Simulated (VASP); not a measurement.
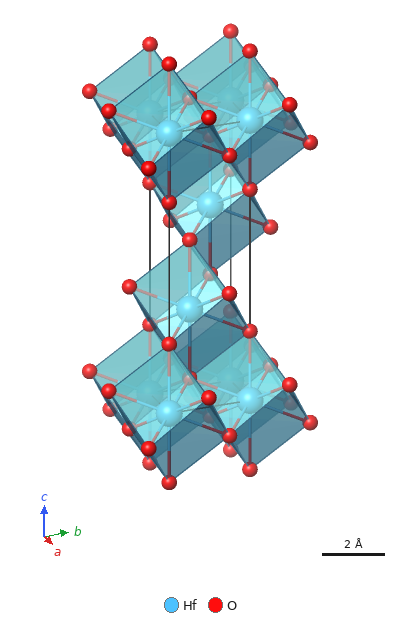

Figure 1. The structure (polyhedral view of the cell 3 times as large as that of the calculation, set on its symmetry axes, seen slightly off an axis; polyhedra are completed across the faces of the cell).

**Band-structure calculation of HfO2**

The run: band-structure calculation of HfO2 (R-3m, 3 atoms in the cell). Method and program: DFT, r2SCAN, plane waves, PAW (VASP 6.6.1).

The structure was built on a prototype by a generator. The geometry comes from this level: r2SCAN (a point of a series of strains). It belongs to a series of runs on one base structure; here: epitaxial_111 strain -4.0%.

### OSZICAR
```
N       E                     dE             d eps       ncg     rms          rms(c)
DAV:   1     0.506946617650E+02    0.50695E+02   -0.13015E+04  2340   0.125E+03
DAV:   2    -0.763056982397E+02   -0.12700E+03   -0.12342E+03  2970   0.298E+02
DAV:   3    -0.804200741442E+02   -0.41144E+01   -0.40974E+01  2778   0.475E+01
DAV:   4    -0.804433623059E+02   -0.23288E-01   -0.23282E-01  2868   0.399E+00
DAV:   5    -0.804435130555E+02   -0.15075E-03   -0.15074E-03  2672   0.299E-01    0.565E+01
DAV:   6    -0.682662848862E+02    0.12177E+02   -0.11955E+01  2396   0.282E+01    0.417E+01
DAV:   7    -0.684632845662E+02   -0.19700E+00   -0.16819E+00  2814   0.975E+00    0.262E+01
DAV:   8    -0.685531269981E+02   -0.89842E-01   -0.10068E+00  2440   0.756E+00    0.145E+01
DAV:   9    -0.684587287579E+02    0.94398E-01   -0.53303E-01  2542   0.501E+00    0.231E+00
DAV:  10    -0.684586857871E+02    0.42971E-04   -0.38739E-02  2616   0.106E+00    0.112E+00
DAV:  11    -0.684584331726E+02    0.25261E-03   -0.32774E-03  2534   0.399E-01    0.142E-01
DAV:  12    -0.684584200103E+02    0.13162E-04   -0.11330E-04  2590   0.853E-02    0.939E-02
DAV:  13    -0.684584260776E+02   -0.60673E-05   -0.43750E-06  2682   0.173E-02    0.592E-02
DAV:  14    -0.684584252012E+02    0.87644E-06   -0.27238E-06  2686   0.108E-02    0.807E-03
DAV:  15    -0.684584251696E+02    0.31614E-07   -0.61301E-08  1584   0.202E-03
   1 F= -.68458425E+02 E0= -.68458425E+02  d E =-.726163E-13
       N       E                     dE             ncg
DAV:   1     0.223808079427E+04   -0.57914E+04      252
DAV:   2     0.137329402690E+04   -0.86479E+03      312
DAV:   3     0.134392739050E+04   -0.29367E+02      314
DAV:   4     0.134374835254E+04   -0.17904E+00      310
DAV:   5     0.134374721778E+04   -0.11348E-02      286
DAV:   6     0.134374720598E+04   -0.11802E-04      330
DAV:   7     0.134374720584E+04   -0.14281E-06      290
DAV:   8     0.134374720583E+04   -0.19063E-08      240
```

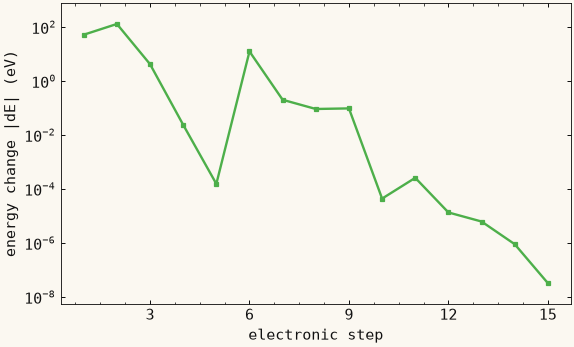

Figure 2. Convergence of the self-consistent field: energy change |dE| against the electronic step. It takes 15 electronic steps. The density is held fixed in the first few steps, and dE rises again when its update begins.

### Parts of OUTCAR
```
k-points           NKPTS =     65   k-points in BZ     NKDIM =     65   number of bands    NBANDS=     18

   NELECT =      22.0000    total number of electrons

   dimension x,y,z NGX =    28 NGY =   28 NGZ =   28
   dimension x,y,z NGXF=    56 NGYF=   56 NGZF=   56

  energy-cutoff  :      520.00
  volume of cell :       31.43
      direct lattice vectors                 reciprocal lattice vectors
     0.158467554  2.586482580  2.586482580    -0.212050430  0.199808636  0.199808636
     2.586482580  0.158467554  2.586482580     0.199808636 -0.212050430  0.199808636
     2.586482580  2.586482580  0.158467554     0.199808636  0.199808636 -0.212050430

 k-points in reciprocal lattice and weights: KPOINTS created by Atomic Simulation Env
   0.00000000  0.00000000  0.00000000       0.002
   0.12500000 -0.00000000 -0.00000000       0.012
   0.25000000 -0.00000000 -0.00000000       0.012
   0.37500000 -0.00000000 -0.00000000       0.012
   0.50000000 -0.00000000 -0.00000000       0.006
   0.12500000  0.12500000 -0.00000000       0.012
   0.25000000  0.12500000 -0.00000000       0.023
   0.37500000  0.12500000  0.00000000       0.023
   0.50000000  0.12500000 -0.00000000       0.023
  -0.37500000  0.12500000 -0.00000000       0.023
  -0.25000000  0.12500000 -0.00000000       0.023
  -0.12500000  0.12500000  0.00000000       0.012
   0.25000000  0.25000000 -0.00000000       0.012
   0.37500000  0.25000000  0.00000000       0.023
   0.50000000  0.25000000 -0.00000000       0.023
  -0.37500000  0.25000000  0.00000000       0.023
  -0.25000000  0.25000000  0.00000000       0.012
   0.37500000  0.37500000  0.00000000       0.012
   0.50000000  0.37500000  0.00000000       0.023
  -0.37500000  0.37500000  0.00000000       0.012
   0.50000000  0.50000000 -0.00000000       0.006
   0.12500000  0.12500000  0.12500000       0.004
   0.25000000  0.12500000  0.12500000       0.012
   0.37500000  0.12500000  0.12500000       0.012
   0.50000000  0.12500000  0.12500000       0.012
  -0.37500000  0.12500000  0.12500000       0.012
  -0.25000000  0.12500000  0.12500000       0.012
  -0.12500000  0.12500000  0.12500000       0.012
   0.25000000  0.25000000  0.12500000       0.012
   0.37500000  0.25000000  0.12500000       0.023
   0.50000000  0.25000000  0.12500000       0.023
  -0.37500000  0.25000000  0.12500000       0.023
  -0.25000000  0.25000000  0.12500000       0.023
  -0.12500000  0.25000000  0.12500000       0.023
   0.37500000  0.37500000  0.12500000       0.012
   0.50000000  0.37500000  0.12500000       0.023
  -0.37500000  0.37500000  0.12500000       0.023
  -0.25000000  0.37500000  0.12500000       0.023
  -0.12500000  0.37500000  0.12500000       0.023
   0.50000000  0.50000000  0.12500000       0.012
  -0.37500000  0.50000000  0.12500000       0.023
  -0.25000000  0.50000000  0.12500000       0.023
  -0.12500000  0.50000000  0.12500000       0.012
  -0.37500000 -0.37500000  0.12500000       0.012
  -0.25000000 -0.37500000  0.12500000       0.023
  -0.25000000 -0.25000000  0.12500000       0.012
   0.25000000  0.25000000  0.25000000       0.004
   0.37500000  0.25000000  0.25000000       0.012
   0.50000000  0.25000000  0.25000000       0.012
  -0.37500000  0.25000000  0.25000000       0.012
  -0.25000000  0.25000000  0.25000000       0.012
   0.37500000  0.37500000  0.25000000       0.012
   0.50000000  0.37500000  0.25000000       0.023
  -0.37500000  0.37500000  0.25000000       0.023
  -0.25000000  0.37500000  0.25000000       0.023
   0.50000000  0.50000000  0.25000000       0.012
  -0.37500000  0.50000000  0.25000000       0.023
  -0.25000000  0.50000000  0.25000000       0.012
  -0.37500000 -0.37500000  0.25000000       0.012
   0.37500000  0.37500000  0.37500000       0.004
   0.50000000  0.37500000  0.37500000       0.012
  -0.37500000  0.37500000  0.37500000       0.012
   0.50000000  0.50000000  0.37500000       0.012
  -0.37500000  0.50000000  0.37500000       0.012
   0.50000000  0.50000000  0.50000000       0.002

 E-fermi :   4.2206

 k-point     1 :       0.0000    0.0000    0.0000
  band No.  band energies     occupation
      1     -26.3149      2.00000
      2     -26.2480      2.00000
      3     -26.2480      2.00000
      4     -15.7505      2.00000
      5     -12.5598      2.00000
      6      -1.6569      2.00000
      7      -1.3399      2.00000
      8      -1.3399      2.00000
      9       3.4714      2.00000
     10       3.4714      2.00000
     11       3.7102      2.00000
     12       8.7234      0.00000
     13       8.7234      0.00000
     14      10.9820      0.00000
     15      15.1544      0.00000
     16      15.7799      0.00000
     17      15.7799      0.00000
     18      17.1431      0.00000

 k-point     2 :       0.1250   -0.0000   -0.0000
  band No.  band energies     occupation
      1     -26.3476      2.00000
      2     -26.3134      2.00000
      3     -26.2606      2.00000
      4     -15.5051      2.00000
      5     -12.7588      2.00000
      6      -1.4536      2.00000
      7      -1.1817      2.00000
      8      -0.9072      2.00000
      9       2.9927      2.00000
     10       3.2000      2.00000
     11       3.3683      2.00000
     12       8.9838      0.00000
     13       9.0898      0.00000
     14      11.5857      0.00000
     15      14.8569      0.00000
     16      15.0654      0.00000
     17      15.5535      0.00000
     18      17.1424      0.00000

 k-point     3 :       0.2500   -0.0000   -0.0000
  band No.  band energies     occupation
      1     -26.5599      2.00000
      2     -26.3261      2.00000
      3     -26.2907      2.00000
      4     -14.9494      2.00000
      5     -13.1339      2.00000
      6      -0.9933      2.00000
      7      -0.8129      2.00000
      8       0.1236      2.00000
      9       2.0435      2.00000
     10       2.7061      2.00000
     11       2.7415      2.00000
     12       9.3334      0.00000
     13       9.7113      0.00000
     14      12.0655      0.00000
     15      14.2975      0.00000
     16      14.8298      0.00000
     17      15.1279      0.00000
     18      17.1395      0.00000

 k-point     4 :       0.3750   -0.0000   -0.0000
  band No.  band energies     occupation
      1     -26.7607      2.00000
      2     -26.3355      2.00000
      3     -26.3205      2.00000
      4     -14.5702      2.00000
      5     -13.2429      2.00000
      6      -0.5138      2.00000
      7      -0.4966      2.00000
      8       1.0038      2.00000
      9       1.2566      2.00000
     10       2.2166      2.00000
     11       2.5315      2.00000
     12       9.3528      0.00000
     13       9.9542      0.00000
     14      11.9464      0.00000
     15      13.9796      0.00000
     16      14.9120      0.00000
     17      14.9868      0.00000
     18      17.1328      0.00000

 k-point     5 :       0.5000   -0.0000   -0.0000
  band No.  band energies     occupation
      1     -26.8403      2.00000
      2     -26.3392      2.00000
      3     -26.3328      2.00000
      4     -14.5245      2.00000
      5     -13.1502      2.00000
      6      -0.3952      2.00000
      7      -0.3076      2.00000
      8       0.9242      2.00000
      9       1.2753      2.00000
     10       2.1156      2.00000
     11       2.5271      2.00000
     12       9.2537      0.00000
     13       9.9297      0.00000
     14      12.3225      0.00000
     15      14.0343      0.00000
     16      14.1007      0.00000
     17      14.8990      0.00000
     18      17.1351      0.00000

 [... the levels of 59 k-points are left out ...]

 k-point    65 :       0.5000    0.5000    0.5000
  band No.  band energies     occupation
      1     -26.7330      2.00000
      2     -26.2834      2.00000
      3     -26.2834      2.00000
      4     -14.4053      2.00000
      5     -13.4612      2.00000
      6      -0.3244      2.00000
      7      -0.3244      2.00000
      8       1.2520      2.00000
      9       1.2786      2.00000
     10       2.2598      2.00000
     11       2.2598      2.00000
     12       9.3043      0.00000
     13       9.3043      0.00000
     14      11.0299      0.00000
     15      13.9230      0.00000
     16      14.6981      0.00000
     17      14.6981      0.00000
     18      17.0961      0.00000

  Total        1.0427672      1.0427672      1.0427672     -0.8923151     -0.8923151     -0.8923151
  in kB       53.1558770     53.1558770     53.1558770    -45.4864614    -45.4864614    -45.4864614
  external PRESSURE =      53.1558770 kB  Pullay stress =       0.0000000 kB

 POSITION                                       TOTAL-FORCE (eV/Angst)
 -----------------------------------------------------------------------------------
      0.00000      0.00000      0.00000        -0.000000      0.000000     -0.000000
      1.31406      1.31406      1.31406         0.041241      0.041241      0.041241
      4.01738      4.01738      4.01738        -0.041241     -0.041241     -0.041241
 -----------------------------------------------------------------------------------
    total drift:                               -0.000000     -0.000000     -0.000000

  FREE ENERGIE OF THE ION-ELECTRON SYSTEM (eV)
  ---------------------------------------------------
  free  energy   TOTEN  =       -68.4584251696 eV

  energy  without entropy=      -68.4584251696  energy(sigma->0) =      -68.45842517
```

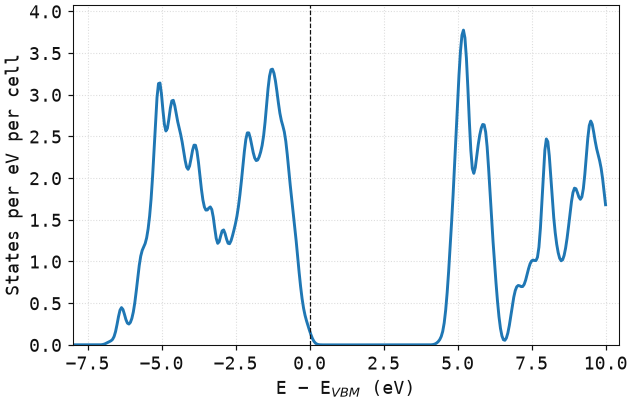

Figure 3. Density of states (the curve is built from the levels of the k mesh with Gaussians 0.3 eV wide, which also blur the band edges), with energies from the valence-band top. There is a gap of 4.44 eV on the k-point mesh. Small ripples come from the finite k-point mesh.

This output came from the following input.

### INCAR
```
ENCUT = 520.000000
SIGMA = 0.010000
EDIFF = 1.00e-07
ALGO = Normal
METAGGA = R2SCAN
PREC = Accurate
IBRION = -1
ISIF = 2
ISMEAR = 0
NBANDS = 18
NELM = 120
NSW = 0
LASPH = .TRUE.
LCHARG = .TRUE.
LELF = .TRUE.
LWAVE = .FALSE.
LREAL = .FALSE.
```

### KPOINTS
```
KPOINTS created by Atomic Simulation Environment
0
Gamma
8 8 8
0 0 0
```

### KPOINTS_OPT
```
special points
7
Reciprocal
0.0000000000 0.0000000000 0.0000000000 1
0.5000000000 0.0000000000 0.5000000000 1
0.6250000000 0.2500000000 0.6250000000 1
0.3750000000 0.3750000000 0.7500000000 1
0.5000000000 0.5000000000 0.5000000000 1
0.5000000000 0.2500000000 0.7500000000 1
-0.0013020000 0.4986980000 0.4986980000 1
```

### POSCAR
```
Hf O
 1.0000000000000000
     0.1584675538000000    2.5864825802999998    2.5864825802999998
     2.5864825802999998    0.1584675538000000    2.5864825802999998
     2.5864825802999998    2.5864825802999998    0.1584675538000000
 Hf  O
   1   2
Cartesian
 -0.0000000000000000  0.0000000000000000  0.0000000000000000
  1.3140566257347566  1.3140566257347566  1.3140566257347563
  4.0173760886652419  4.0173760886652419  4.0173760886652419
```

Launched with:
```bash
mpirun -np 1 vasp_std
```

### Key numbers

- outcome: converged
- space group (tolerance 0.01 Å): R-3m (166)
- electrons treated: 22
- free energy: −68.4584 eV
- Fermi energy: 4.221 eV
- band gap: 4.44 eV
- pressure: 5.32 GPa
- largest force (length of the vector): 0.071 eV/Å
- hardware: 1 CPU thread, shared host
- wall time: 2 min
- peak memory: 0.2 GiB

### Remarks

Spin–orbit coupling is left out, which matters for Hf. The cell is under a pressure of 5.3 GPa at this level, so it is not at its volume of zero pressure.

Hardware: one MPI rank of Intel Xeon Platinum 8488C. The machine was shared with other jobs.
